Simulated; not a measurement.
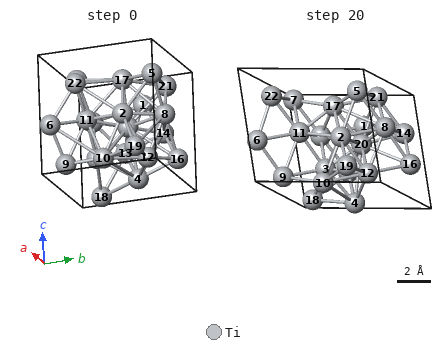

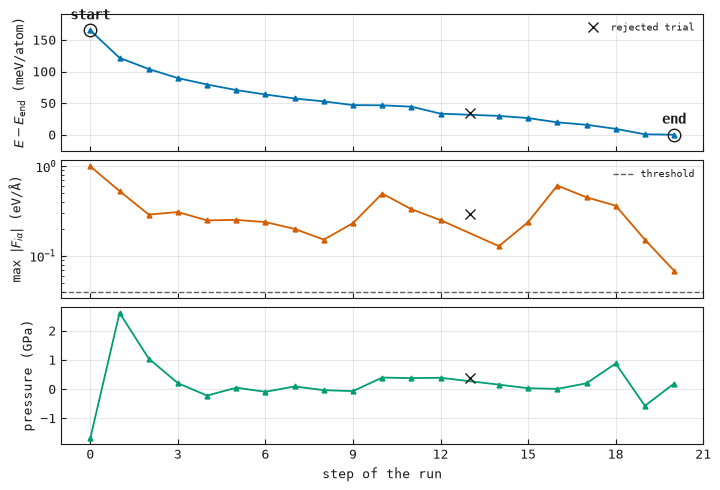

First and last geometry of a relaxation of an amorphous cell of composition Ti (coarse preliminary run), with the history of the run. The picture is a ball-and-stick view of the cell of the calculation, reduced to other axes, seen from a free direction. Lengths and directions refer to the drawn axes.

Case: the quenched liquid.

Theory: DFT PBE, scalar-relativistic, plane waves, PAW. Set-up: plane-wave cutoff 420 eV; k-point mesh 2 × 2 × 2; occupations gaussian; smearing width 0.1 eV; mesh shifted by (0.5, 0.5, 0.5); no spin polarisation; cell and atoms relaxed; force threshold 0.04 eV/Å; at most 70 steps.

Question: Read the history and describe the run.

Answer: The run was cut off at its time limit before the relaxation converged, so the last structure is only a point on the way. A Ti atom moves most relative to the cell: 1.41 Å roughly along [0 1 1]. The drawn cell changes as follows: a 7.268 → 6.872 Å (−5.5 %), b 7.405 → 7.935 Å (+7.2 %), c 7.433 → 7.287 Å (−2.0 %), α 88.2° → 102.9°, β 84.1° → 87.5°, γ 89.6° → 101.9°; the volume changes by −4.7 %. Some distances before and after: Ti–Ti 5.268 → 2.996 Å, Ti–Ti 5.247 → 3.041 Å, Ti–Ti 2.854 → 4.941 Å, Ti–Ti 3.401 → 5.274 Å. New near contacts form: Ti–Ti (4.06 → 3.00 Å), Ti–Ti (4.12 → 3.08 Å), Ti–Ti (4.17 → 3.08 Å), Ti–Ti (4.19 → 2.86 Å). Near contacts open: Ti–Ti (2.74 → 4.05 Å), Ti–Ti (2.77 → 4.06 Å), Ti–Ti (2.82 → 4.29 Å), Ti–Ti (2.85 → 4.29 Å). Over 19 accepted moves (20 points after the start) the energy falls by 165 meV per atom. Largest force component: 1 eV/Å at the start, 0.068 eV/Å at the end. The pressure goes from −1.68 to 0.19 GPa. The line search rejected the trial step at point 13 of the run, counted from 0.

Limits of the set-up: the k-point mesh may be coarse for a cell with partly filled bands; the periodic images lie only 7.3 Å apart, so the values are limited by the cell's size.

Cost: the PBE cell relaxation behind this (22 atoms in its input) was stopped at its time limit after 12 min of wall time on 2 threads of Arm Neoverse V1, with a peak memory of 0.93 GiB. Command: `dft run input.yaml --threads 2 --pin off --max-ram 5120MiB --backend cpu --events-out ev --progress --plain --runs-dir out`. The host was shared, and the program was a development build.
